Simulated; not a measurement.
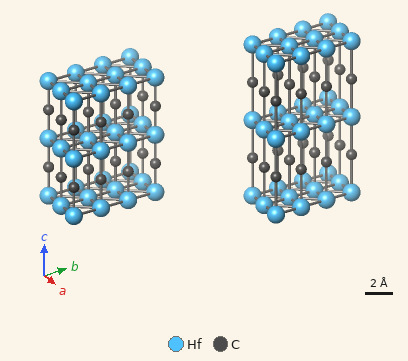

Two geometries of crystalline HfC (a generated structure, set up in P6/mmm) (coarse preliminary run), drawn at one scale. One is the start of a relaxation, the other its converged end. A ball-and-stick model of the cell of the calculation, repeated 2 × 3 × 2 with one cell outlined, seen slightly off an axis.

Level of theory: DFT PBE, scalar-relativistic, plane waves, PAW. (plane-wave cutoff 420 eV; k-point mesh 6 × 6 × 4; occupations gaussian; smearing width 0.1 eV; no spin polarisation; cell and atoms relaxed; force threshold 0.04 eV/Å; at most 70 steps)

Which of the two is the end point?

The left one is the relaxed one. The energy falls by 1246 meV per atom in 8 accepted moves (10 points after the start). All forces vanish by symmetry, so only the cell relaxes. Pressure: −8.22 GPa at the start and 0.02 GPa at the end. The SCF was repeated twice at an unchanged geometry on a basis and grid sized afresh for the cell, which shifted the energy by 1.4 meV per atom at most. The atoms keep their places relative to the cell (all moves are under 0.005 Å). The volume changes by −11.8 %, with a = b 2.813 → 3.035 Å (+7.9 %), c 5.850 → 4.434 Å (−24.2 %). Among the contacts that change: C–Hf 2.925 → 2.217 Å, Hf–Hf 2.813 → 3.035 Å. The space group stays P6/mmm (No. 191).

Limits of the set-up: the k-point mesh may be coarse for a cell with partly filled bands.

Time and hardware: the PBE cell relaxation behind this (2 atoms in its input) took 10 s (wall time) on one thread of Intel Xeon Platinum 8488C (Sapphire Rapids), with a peak memory of 0.37 GiB. Command: `dft run input.yaml --threads 1 --pin off --max-ram 2560MiB --backend cpu --events-out ev --progress --plain --runs-dir out`. The host was shared, and the program was a development build.
